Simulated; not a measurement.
## C on Co(0001): change of the work function

Aim: the work function of Co(0001) at several coverages of C (fcc site), and the dipole that each adsorbate carries.

Calculated with an electronic-structure code; plane-wave DFT, PBE, built-in PAW.

## (1) The structure

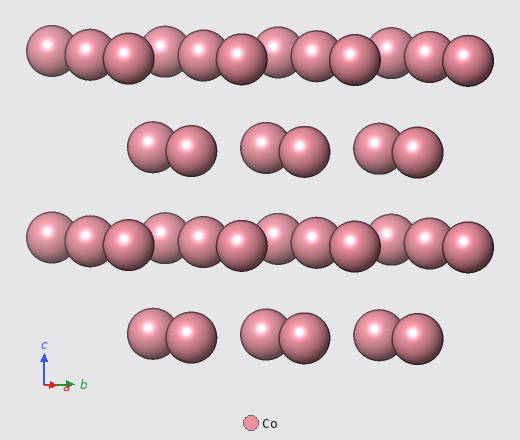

Start, viewed from the side, with the c axis up; cobalt pink. 2×3×1 cells are drawn. Some periodic images of atoms are drawn too.

The cell holds 4 atoms: 4 Co. Its edges and angles: a = 2.510 Å, b = 2.510 Å, c = 24.107 Å, α = 90.0°, β = 90.0°, γ = 60.0°. Vacuum lies along c.

## (2) The clean slab

The bare slab comes first, as the zero from which every change is counted. The two lowest layers are held at bulk places and the upper ones relax. The dipole correction removes the false field that a one-sided slab makes across the periodic vacuum, so each face gets a flat vacuum level of its own.

The input, input.yaml:

```yaml
crystal:
  lattice:
    - [2.51, 0.0, 0.0]
    - [1.255, 2.1737237635, 0.0]
    - [0.0, 0.0, 24.10683]
  atoms:
    - { symbol: Co, position: [0.6666666667, 0.6666666667, 0.3733381784], spin: 1.7 }
    - { symbol: Co, position: [0.0, 0.0, 0.4577793928], spin: 1.7 }
    - { symbol: Co, position: [0.6666666667, 0.6666666667, 0.5422206072], spin: 1.7 }
    - { symbol: Co, position: [0.0, 0.0, 0.6266618216], spin: 1.7 }
magnetization:
  spin_polarized: true
kpoints:
  mp_grid: { grid: [12, 12, 1] }
hamiltonian:
  xc: pbe
scf:
  occupations: { method: fermi_dirac, width: 0.1 }
  convergence: { dr2_threshold: 1.0e-08 }
efield:
  axis: 3
  dipole_correction: true
  ramp_position: 0.97
  ramp_width: 0.06
relax:
  f_tol: 0.02
  max_steps: 60
  constraints: [{ sites: [0, 1] }]
output:
  write_potential: true
  write_density: true
  volumetric_format: npy
```

Run with:

```
dft run input.yaml --threads 4 --pin off --max-ram 16384MiB --backend cpu --events-out ev --progress --plain --runs-dir out
```

Numbers of over 12 decimals in the logs are rounded to 6 here.

Log:

```text
Engine: dft, aarch64-unknown-linux-gnu
Pseudopotentials: kind: paw
Pseudopotential: Co, paw, valence charge 17, recommended cutoff 420 eV (normal), Co.paw
Functional definition: PBE
  parameter kappa = 0.804
  parameter beta = 0.066725
  exchange = pbe_x(kappa = kappa, mu = beta*pi^2/3)
  correlation = pbe_c(beta = beta)
Crystal: 4 atoms, lattice volume = 131.528 Å³
Basis set: ecut = 420 eV, 2559 PW (Γ), exchange–correlation on 36×36×324 points (8 copies of the dense FFT grid, shifted against one another)
Bands: 45, of which v1, the nominal top of the filled ones, is band 34 counted from 1 (33 counted from 0)
Symmetry: 6 space group operations
k-points: 19 of 144 (time reversal used)
Non-local potential: Co, projectors of the file, l = 0: 3, l = 1: 2, l = 2: 3, l = 3: 1
PAW form: soft (Blöchl's): semilocal exchange-correlation on the pseudo side does not see the compensation charge
PAW one-centre angular grid: Co, 590 points (default); XC on 64 Gauss nodes
Initial density: superposition of atomic densities (neutral atoms: chi_scale 0, normalization atom)
Starting moments: Σ|m| = 6.8 μB on 4 of 4 sites
Initial wavefunctions: pseudopotential atomic-orbital guess
Functional: x = pbe(κ = 0.804, μ = 0.219515), c = pbe(β = 0.066725)
SCF iter   1: F=—  HF=-20501.283179 eV  |F-HF|=—  |Δ(HF+E_count)|=         —  Δρ=4.96e-2 (↑1.05e-2 ↓4.96e-2)  dr2=5.44e0  dr2_m=7.36e-1  M=6.870 μB ∫|m|=7.076 μB  β_m=1.00  ethr=3.10e-3  p=0.000 e·Å  D=5.04e-13 V/Å  ΔV_dip=-0.00 eV  dr2_dipole=6.91e-14  V_vac-E_F(+/−)=7.43/7.43 eV  ⟨swp⟩=11.6  Hψ=9064  notcnv=0  defer=12
Mixer restart at iter 1: flushing history
efield: sawtooth ramp at fractional position 0.9700 (set: `efield.ramp_position`, or a place that a band, a saddle search or an elastic batch's reference lends), width 0.0600; the density the first Hamiltonian is built on has a dipole p = 0.000 e·Å; the dipole correction subtracts the counter field D = 5.04e-13 V/Å, which shifts the + side's vacuum level by -0.00 eV against the − side's; the planar-averaged density in the ramp window peaks in size at 9.3e-6 e/Å³
preconditioner: auto → LDOS  [metal: Δε(μ)=0.017 eV  Ē_g=6.887 eV  σ=0.100 eV  W_gap=0.04  n_scr=18 (ndim 8)  ℏωp=19.4 eV  f_vac=0.597  D(μ)=4.76/eV (n_scr^D=18)]
spin=Collinear: LDOS preconditioning applied to the charge; magnetization (m = ρ↑ − ρ↓) channel mixes plain (no charge-response kernel on spin).
SCF iter   2: F=—  HF=-20500.677815 eV  |F-HF|=—  |Δ(HF+E_count)|=   6.05e-1  Δρ=1.21e-2 (↑1.21e-2 ↓7.84e-3)  dr2=4.83e-1  dr2_m=7.43e-2  M=6.898 μB ∫|m|=7.367 μB  β_m=0.34  ethr=3.10e-3  p=-0.000 e·Å  D=-2.46e-5 V/Å  ΔV_dip=0.00 eV  dr2_dipole=1.91e-7  V_vac-E_F(+/−)=6.53/6.53 eV  ⟨swp⟩=2.7  Hψ=3071  notcnv=0  defer=51
density mixer auto → msr1: a metal under ldos (density of states about μ 3.22 of a free-electron gas's, 18 screened modes)
SCF iter   3: F=—  HF=-20501.994777 eV  |F-HF|=—  |Δ(HF+E_count)|=    1.32e0  Δρ=4.76e-3 (↑4.76e-3 ↓4.65e-3)  dr2=9.37e-2  dr2_m=1.60e-2  M=6.919 μB ∫|m|=7.458 μB  β_m=0.48  ethr=7.10e-4  p=-0.000 e·Å  D=-4.93e-6 V/Å  ΔV_dip=0.00 eV  dr2_dipole=8.08e-8  V_vac-E_F(+/−)=5.92/5.92 eV  ⟨swp⟩=2.9  Hψ=2992  notcnv=0  defer=51
SCF iter   4: F=—  HF=-20502.978219 eV  |F-HF|=—  |Δ(HF+E_count)|=         —  Δρ=5.17e-3 (↑5.17e-3 ↓2.79e-3)  dr2=4.72e-2  dr2_m=7.71e-3  M=6.980 μB ∫|m|=7.615 μB  β_m=0.48  ethr=1.38e-4  p=0.000 e·Å  D=1.00e-6 V/Å  ΔV_dip=-0.00 eV  dr2_dipole=3.72e-8  V_vac-E_F(+/−)=5.27/5.27 eV  ⟨swp⟩=3.2  Hψ=3763  notcnv=0  defer=53
SCF iter   5: F=—  HF=-20503.130186 eV  |F-HF|=—  |Δ(HF+E_count)|=   1.52e-1  Δρ=2.48e-3 (↑1.51e-3 ↓2.48e-3)  dr2=1.24e-2  dr2_m=1.57e-3  M=6.908 μB ∫|m|=7.565 μB  β_m=0.64  ethr=6.94e-5  p=0.000 e·Å  D=1.27e-6 V/Å  ΔV_dip=-0.00 eV  dr2_dipole=5.37e-10  V_vac-E_F(+/−)=5.11/5.11 eV  ⟨swp⟩=2.2  Hψ=3111  notcnv=0  defer=53
SCF iter   6: F=—  HF=-20503.154936 eV  |F-HF|=—  |Δ(HF+E_count)|=   2.48e-2  Δρ=1.15e-3 (↑8.50e-4 ↓1.15e-3)  dr2=3.50e-3  dr2_m=1.52e-4  M=6.880 μB ∫|m|=7.545 μB  β_m=0.80  ethr=1.83e-5  p=0.000 e·Å  D=2.95e-6 V/Å  ΔV_dip=-0.00 eV  dr2_dipole=6.98e-9  V_vac-E_F(+/−)=5.04/5.04 eV  ⟨swp⟩=2.1  Hψ=2807  notcnv=0  defer=53
SCF iter   7: F=—  HF=-20503.158756 eV  |F-HF|=—  |Δ(HF+E_count)|=   3.82e-3  Δρ=5.96e-4 (↑5.02e-4 ↓5.96e-4)  dr2=1.26e-3  dr2_m=2.25e-5  M=6.862 μB ∫|m|=7.535 μB  β_m=0.70  ethr=5.15e-6  p=-0.000 e·Å  D=-6.61e-6 V/Å  ΔV_dip=0.00 eV  dr2_dipole=4.71e-8  V_vac-E_F(+/−)=5.00/5.00 eV  ⟨swp⟩=2.4  Hψ=3309  notcnv=0  defer=55
SCF iter   8: F=—  HF=-20503.158660 eV  |F-HF|=—  |Δ(HF+E_count)|=   9.67e-5  Δρ=1.88e-4 (↑1.88e-4 ↓1.66e-4)  dr2=7.45e-5  dr2_m=6.98e-6  M=6.861 μB ∫|m|=7.536 μB  β_m=0.70  ethr=1.85e-6  p=0.000 e·Å  D=1.90e-6 V/Å  ΔV_dip=-0.00 eV  dr2_dipole=1.38e-10  V_vac-E_F(+/−)=4.99/4.99 eV  ⟨swp⟩=2.4  Hψ=3092  notcnv=0  defer=56
SCF iter   9: F=—  HF=-20503.158672 eV  |F-HF|=—  |Δ(HF+E_count)|=   1.27e-5  Δρ=6.53e-5 (↑3.95e-5 ↓6.53e-5)  dr2=5.92e-6  dr2_m=2.71e-6  M=6.858 μB ∫|m|=7.537 μB  β_m=0.79  ethr=1.10e-7  p=-0.000 e·Å  D=-1.04e-6 V/Å  ΔV_dip=0.00 eV  dr2_dipole=6.55e-10  V_vac-E_F(+/−)=4.98/4.98 eV  ⟨swp⟩=2.6  Hψ=2918  notcnv=0  defer=56
SCF iter  10: F=—  HF=-20503.158675 eV  |F-HF|=—  |Δ(HF+E_count)|=   2.25e-6  Δρ=3.81e-5 (↑3.81e-5 ↓2.00e-5)  dr2=3.10e-6  dr2_m=1.73e-7  M=6.858 μB ∫|m|=7.537 μB  β_m=0.68  ethr=8.70e-9  p=0.000 e·Å  D=2.53e-6 V/Å  ΔV_dip=-0.00 eV  dr2_dipole=6.49e-9  V_vac-E_F(+/−)=4.98/4.98 eV  ⟨swp⟩=2.4  Hψ=2802  notcnv=0  defer=56
SCF iter  11: F=—  HF=-20503.158675 eV  |F-HF|=—  |Δ(HF+E_count)|=   4.99e-7  Δρ=1.15e-5 (↑6.30e-6 ↓1.15e-5)  dr2=2.56e-7  dr2_m=6.68e-8  M=6.857 μB ∫|m|=7.537 μB  β_m=0.59  ethr=4.56e-9  p=-0.000 e·Å  D=-2.92e-6 V/Å  ΔV_dip=0.00 eV  dr2_dipole=1.05e-8  V_vac-E_F(+/−)=4.98/4.98 eV  ⟨swp⟩=2.3  Hψ=2831  notcnv=0  defer=56
SCF iter  12: F=—  HF=-20503.158675 eV  |F-HF|=—  |Δ(HF+E_count)|=   9.93e-8  Δρ=6.32e-6 (↑3.05e-6 ↓6.32e-6)  dr2=3.02e-8  dr2_m=2.20e-8  M=6.857 μB ∫|m|=7.537 μB  β_m=0.79  ethr=3.77e-10  p=0.000 e·Å  D=3.20e-7 V/Å  ΔV_dip=-0.00 eV  dr2_dipole=3.26e-10  V_vac-E_F(+/−)=4.98/4.98 eV  ⟨swp⟩=2.3  Hψ=2600  notcnv=0  defer=56
SCF iter  13: F=—  HF=-20503.158675 eV  |F-HF|=—  |Δ(HF+E_count)|=   8.20e-8  Δρ=3.67e-6 (↑3.67e-6 ↓3.22e-6)  dr2=5.57e-8  dr2_m=3.60e-9  M=6.857 μB ∫|m|=7.538 μB  β_m=0.63  ethr=4.44e-11  p=-0.000 e·Å  D=-2.65e-6 V/Å  ΔV_dip=0.00 eV  dr2_dipole=1.06e-8  V_vac-E_F(+/−)=4.98/4.98 eV  ⟨swp⟩=3.1  Hψ=3575  notcnv=0  defer=56
[...]
preconditioner: auto → LDOS  [metal: Δε(μ)=0.011 eV  Ē_g=6.720 eV  σ=0.100 eV  W_gap=0.03  n_scr=12 (ndim 8)  ℏωp=19.4 eV  f_vac=0.612  D(μ)=3.74/eV (n_scr^D=16)]
spin=Collinear: LDOS preconditioning applied to the charge; magnetization (m = ρ↑ − ρ↓) channel mixes plain (no charge-response kernel on spin).
SCF iter   2: F=—  HF=-20503.182460 eV  |F-HF|=—  |Δ(HF+E_count)|=   6.54e-5  Δρ=1.31e-4 (↑1.31e-4 ↓1.26e-4)  dr2=3.27e-4  dr2_m=1.50e-6  M=6.834 μB ∫|m|=7.500 μB  β_m=0.31  ethr=1.53e-6  p=0.002 e·Å  D=2.56e-3 V/Å  ΔV_dip=-0.06 eV  dr2_dipole=1.26e-4  V_vac-E_F(+/−)=4.93/4.99 eV  ⟨swp⟩=2.1  Hψ=2531  notcnv=0  defer=64
density mixer auto → msr1: a metal under ldos (density of states about μ 2.82 of a free-electron gas's, 18 screened modes)
SCF iter   3: F=—  HF=-20503.182459 eV  |F-HF|=—  |Δ(HF+E_count)|=   8.64e-7  Δρ=1.32e-4 (↑1.32e-4 ↓6.95e-5)  dr2=8.49e-5  dr2_m=6.29e-6  M=6.834 μB ∫|m|=7.500 μB  β_m=0.44  ethr=4.81e-7  p=0.002 e·Å  D=2.44e-3 V/Å  ΔV_dip=-0.06 eV  dr2_dipole=2.77e-5  V_vac-E_F(+/−)=4.93/4.99 eV  ⟨swp⟩=1.6  Hψ=1860  notcnv=0  defer=64
SCF iter   4: F=—  HF=-20503.182475 eV  |F-HF|=—  |Δ(HF+E_count)|=   1.58e-5  Δρ=6.00e-5 (↑5.17e-5 ↓6.00e-5)  dr2=2.34e-5  dr2_m=2.73e-6  M=6.835 μB ∫|m|=7.501 μB  β_m=0.50  ethr=1.25e-7  p=0.002 e·Å  D=2.49e-3 V/Å  ΔV_dip=-0.06 eV  dr2_dipole=6.53e-6  V_vac-E_F(+/−)=4.93/4.99 eV  ⟨swp⟩=1.8  Hψ=2028  notcnv=0  defer=64
SCF iter   5: F=—  HF=-20503.182484 eV  |F-HF|=—  |Δ(HF+E_count)|=   8.94e-6  Δρ=5.34e-5 (↑5.34e-5 ↓3.33e-5)  dr2=7.93e-7  dr2_m=2.13e-6  M=6.836 μB ∫|m|=7.501 μB  β_m=0.64  ethr=3.44e-8  p=0.002 e·Å  D=2.54e-3 V/Å  ΔV_dip=-0.06 eV  dr2_dipole=1.53e-7  V_vac-E_F(+/−)=4.93/4.99 eV  ⟨swp⟩=2.0  Hψ=2380  notcnv=0  defer=64
SCF iter   6: F=—  HF=-20503.182487 eV  |F-HF|=—  |Δ(HF+E_count)|=   3.70e-6  Δρ=2.43e-5 (↑2.43e-5 ↓7.21e-6)  dr2=7.27e-7  dr2_m=1.91e-7  M=6.836 μB ∫|m|=7.502 μB  β_m=0.65  ethr=1.17e-9  p=0.002 e·Å  D=2.57e-3 V/Å  ΔV_dip=-0.06 eV  dr2_dipole=2.86e-8  V_vac-E_F(+/−)=4.93/4.99 eV  ⟨swp⟩=3.0  Hψ=3471  notcnv=0  defer=64
SCF iter   7: F=—  HF=-20503.182487 eV  |F-HF|=—  |Δ(HF+E_count)|=   1.19e-7  Δρ=9.49e-6 (↑8.56e-6 ↓9.49e-6)  dr2=4.08e-7  dr2_m=2.71e-8  M=6.836 μB ∫|m|=7.502 μB  β_m=0.57  ethr=1.07e-9  p=0.002 e·Å  D=2.57e-3 V/Å  ΔV_dip=-0.06 eV  dr2_dipole=7.01e-8  V_vac-E_F(+/−)=4.93/4.99 eV  ⟨swp⟩=2.0  Hψ=2982  notcnv=0  defer=64
SCF iter   8: F=—  HF=-20503.182487 eV  |F-HF|=—  |Δ(HF+E_count)|=   3.91e-8  Δρ=3.66e-6 (↑3.66e-6 ↓2.36e-6)  dr2=1.56e-8  dr2_m=9.75e-9  M=6.836 μB ∫|m|=7.502 μB  β_m=0.70  ethr=6.00e-10  p=0.002 e·Å  D=2.57e-3 V/Å  ΔV_dip=-0.06 eV  dr2_dipole=9.30e-10  V_vac-E_F(+/−)=4.93/4.99 eV  ⟨swp⟩=2.4  Hψ=2856  notcnv=0  defer=64
SCF iter   9: F=—  HF=-20503.182487 eV  |F-HF|=—  |Δ(HF+E_count)|=   4.03e-8  Δρ=1.38e-6 (↑1.31e-6 ↓1.38e-6)  dr2=4.04e-9  dr2_m=1.04e-9  M=6.836 μB ∫|m|=7.502 μB  β_m=0.65  ethr=2.30e-11  p=0.002 e·Å  D=2.57e-3 V/Å  ΔV_dip=-0.06 eV  dr2_dipole=1.27e-10  V_vac-E_F(+/−)=4.93/4.99 eV  ⟨swp⟩=2.8  Hψ=3042  notcnv=0  defer=64
SCF iter  10: F=—  HF=-20503.182487 eV  |F-HF|=—  |Δ(HF+E_count)|=   7.22e-9  Δρ=1.37e-6 (↑8.82e-7 ↓1.37e-6)  dr2=1.39e-8  dr2_m=3.69e-10  M=6.836 μB ∫|m|=7.502 μB  β_m=0.67  ethr=5.94e-12  p=0.002 e·Å  D=2.57e-3 V/Å  ΔV_dip=-0.06 eV  dr2_dipole=4.02e-9  V_vac-E_F(+/−)=4.93/4.99 eV  ⟨swp⟩=2.8  Hψ=3515  notcnv=0  defer=64
SCF iter  11: F=-20503.182487 eV  HF=-20503.182487 eV  |F-HF|=5.18e-9  |Δ(HF+E_count)|=   2.51e-9  Δρ=8.80e-7 (↑3.13e-7 ↓8.80e-7)  dr2=4.60e-9  dr2_m=2.09e-10  M=6.836 μB ∫|m|=7.502 μB  ethr=5.94e-12  p=0.002 e·Å  D=2.57e-3 V/Å  ΔV_dip=-0.06 eV  dr2_dipole=1.32e-9  V_vac-E_F(+/−)=4.93/4.99 eV  ⟨swp⟩=7.0  Hψ=9563  notcnv=0
SCF 4 converged in 11 iterations: F = -20503.182487 eV  dr2 = 4.60e-9
relax step   4: F+E_penalty+E_count = -20503.18248727 eV  Δ(F+E_penalty+E_count) = -2.578e-4 eV  max|allowed force component| = 6.602e-3 eV/Å  Δτ_max = 0.0084 Å  (11 SCF iters, accepted)
NSCF: frozen V_eff on 19 k-points
the band table was solved once a step of the walk had ended and its energy, with any forces and stress, was formed, with the checks that follow a solve (9233 applications of the Hamiltonian). They found nothing against the state; the energy, forces and stress were not computed again (output.eigenvalues in the input reference)
WARN: The output density's exchange-correlation potential varies sharply where the density is thin. Do not read a vacuum level from v_tot or v_xc, or from such a field of the output density. On a cell that repeats whose density bears no net charge and no dipole along the vacuum's axis use v_es (v_loc + v_h of the components); under efield.dipole_correction with no amplitude use v_es + v_field, which holds any externa [...]
SCF converged after 11 iterations
Magnetization: 6.8365 μB (37.4182 up, 30.5818 down)
Absolute magnetization: 7.5041 μB (∫|ρ↑−ρ↓|, with the PAW one-centre terms)
Spin contamination: 0.1418 ħ² per cell (⟨S²⟩ above its minimum at these occupations)
Per-site moments (μB) at R_I (Å): [(1.819632, 1.030734), (1.757752, 1.030734), (1.742027, 1.000660), (1.792708, 1.000660)]
Free energy (F): -20503.182487 eV
Harris-Foulkes:  -20503.182487 eV  (|F-HF|=5.18e-9)
Internal energy: -20503.052780 eV  (E = F + TS)
E sigma→0 (E₀):  -20503.117634 eV
Entropy (-TS):   -0.129707 eV (-32.427 meV/atom)
Fermi energy:    2.954768 eV
Dipole field:    D = 0.002626 V/Å  (p = 0.001909 e·Å, saw-weighted, corrected)
Work function:   Φ+ = 4.9253 eV   Φ− = 4.9886 eV
Levels:          The Fermi level and band energies are counted from a zero that moves with the ramp; work functions are not
--- Per-component energies (eV) ---
  E_band       = -2041.790011
  E_kinetic    = 1808.861082
  E_local      = -151342.607085  (includes V_loc(G=0)·N_el)
  E_nonlocal   = 1821.381808
  E_hartree    = 74222.730396
  E_xc         = -632.279232
  E_vxc        = -815.577330  (∫ρ·V_xc dr)
  E_paw        = -6063.646017  (= ΣΔE_a)
  E_vpaw       = -1959.317964  (= ΣTr[D̂ρ^β])
  E_aug_tail   = 0.000301  (compensation charges beyond the density's cutoff)
  E_efield     = 0.000003  (sawtooth field / dipole correction)
  E_vefield    = 0.003157  (∫n·V_field dr)
  E_ewald      = 59682.505964
  E_smearing   = -0.129707  (= −TS)
  E_closure    = -0.000000  (closes the sum)
  Σ components = -20503.182487   (vs F -20503.182487, Δ=0.00e0)
--- Forces (eV/Å), atoms counted from 1 ---
  atom   1  Co     0.00000000     0.00000000     0.50233302
  atom   2  Co    -0.00000000     0.00000000    -0.49982607
  atom   3  Co     0.00000000    -0.00000000     0.00407533
  atom   4  Co    -0.00000000    -0.00000000    -0.00660206
  max |Σ_I F_I| component: 1.98e-5 eV/Å
--- Band table (eV; the first three rows and the last of 38) ---
  k-point 0 ↑: bands = [... 30 lower, 0.6027, 1.1317, 1.1317, 1.5257, 1.5257, 1.8851, 1.8851, 2.0257, ... 7 higher]
  k-point 1 ↑: bands = [... 30 lower, 0.6932, 1.0395, 1.1017, 1.3850, 1.5039, 1.5354, 1.7908, 1.8846, ... 7 higher]
  k-point 2 ↑: bands = [... 30 lower, 0.8036, 0.9408, 1.0332, 1.1441, 1.4384, 1.4726, 1.8810, 2.0831, ... 7 higher]
  k-point 18 ↓: bands = [... 30 lower, 3.1142, 3.7214, 3.7507, 3.8049, 3.9140, 3.9574, 8.5075, 8.8942, ... 7 higher]
--- Relaxed structure (4 steps of the walk, 4 accepted, 0 SCFs on fresh bases) ---
  F+E_penalty+E_count = -20503.18248727 eV   max|allowed force component| = 6.602e-3 eV/Å
  atoms:
    - { symbol: Co, position: [0.666667, 0.666667, 0.373338] }
    - { symbol: Co, position: [0.0, 0.0, 0.4577793928] }
    - { symbol: Co, position: [0.666667, 0.666667, 0.542627] }
    - { symbol: Co, position: [-4.105840236310963e-18, 0, 0.623327] }
```

Run time: 34 s. Hardware: 4 threads of Arm Neoverse V1, shared host; peak memory 0.54 GiB; 2.2 min of CPU time.

Relaxation path:

| step | energy less that of the first step (eV) | largest force component (eV/Å) |
| --- | --- | --- |
| 1 | 0.0000 | 0.4887 |
| 2 | -0.0156 | 0.3161 |
| 3 | -0.0236 | 0.0611 |
| 4 | -0.0238 | 0.0066 |

The run keeps the 6 symmetry operations that it works with, so distortions that break them were not tested.

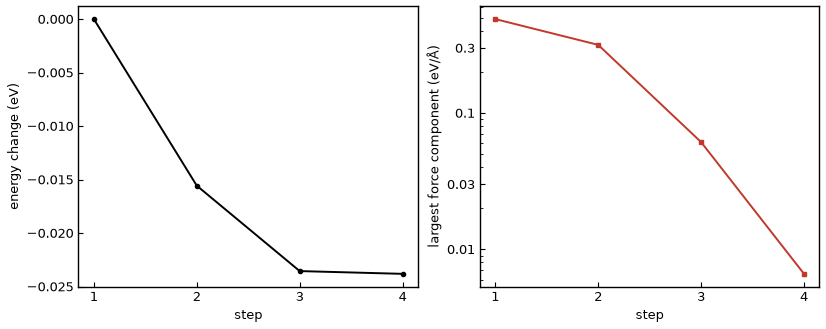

Energy and largest force along the relaxation.

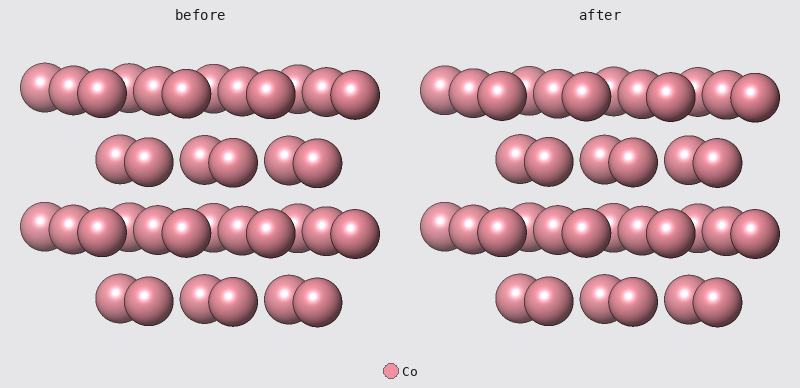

The structure before and after the relaxation, drawn at the same scale.

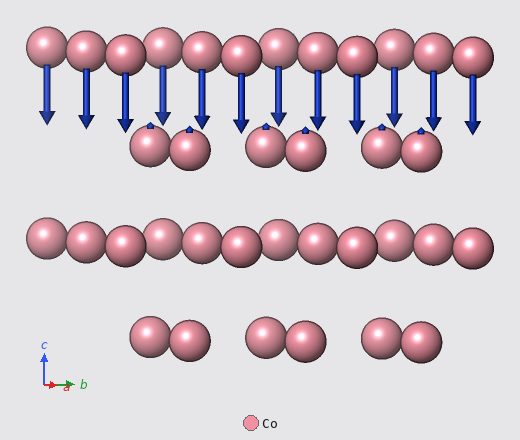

Displacements in the relaxation, exaggerated; the longest in the cell stands for 0.08 Å. 2×3×1 cells are drawn. Some periodic images of atoms are drawn too.

The atoms that moved most (Å):

| atom | dx | dy | dz | length |
| --- | --- | --- | --- | --- |
| Co4 | 0.000 | 0.000 | -0.080 | 0.080 |
| Co3 | 0.000 | 0.000 | 0.010 | 0.010 |

The relaxed structure:

```cif
data_structure
_symmetry_space_group_name_H-M 'P 1'
_symmetry_Int_Tables_number 1
_cell_length_a 2.5100
_cell_length_b 2.5100
_cell_length_c 24.1068
_cell_angle_alpha 90.000
_cell_angle_beta 90.000
_cell_angle_gamma 60.000
_cell_volume 131.53
loop_
_atom_site_label
_atom_site_type_symbol
_atom_site_fract_x
_atom_site_fract_y
_atom_site_fract_z
_atom_site_occupancy
Co1 Co 0.66667 0.66667 0.37334 1
Co2 Co 0.00000 0.00000 0.45778 1
Co3 Co 0.66667 0.66667 0.54263 1
Co4 Co 0.00000 0.00000 0.62333 1
```

Numbers from this step:

* energy at zero smearing: -20503.1176 eV
* total moment: 6.836 μB
* site moments: 1.820, 1.758, 1.742, 1.793 μB
* work function, upper face: 4.925 eV
* work function, lower face: 4.989 eV
* dipole along the normal: 0.001909 e·Å
* step between the vacuum levels: -0.06331 eV

Running mean over 2.03561 Å of the planar mean; the ramp of the sawtooth is left out. Table of electron's electrostatic potential energy less the Fermi level by z:

| z (Å) | electron's electrostatic potential energy less the Fermi level (eV) |
| --- | --- |
| 3 | 4.99 |
| 4 | 4.99 |
| 5 | 4.98 |
| 6 | 4.92 |
| 7 | 4.21 |
| 8 | -3.46 |
| 9 | -10.3 |
| 10 | -10.5 |
| 11 | -10.6 |
| 12 | -10.5 |
| 13 | -10.6 |
| 14 | -11.5 |
| 15 | -10.4 |
| 16 | -3.80 |
| 17 | 4.09 |
| 18 | 4.86 |
| 19 | 4.92 |
| 20 | 4.93 |
| 21 | 4.93 |

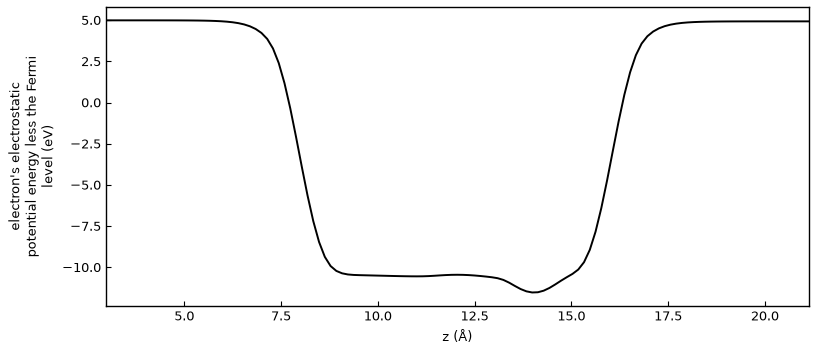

Electron's electrostatic potential energy less the Fermi level, plotted against z.

(Part 1 of 4 ends here.)

[Logs are printed without paths, hosts, clocks, repeated set-up lines and the standing remarks that a program may print on its own settings, such as how far it seeks lower states.]

[Hosts, paths, dates, database ids (printed as entryN), source tags and the programs' standing remarks are cut or masked in the printed files.]

[Maps of the electrostatic potential energy from the program leave out the sawtooth potential of an applied field or a dipole correction, so their vacuum need not be flat; planar profiles and work functions include it.]
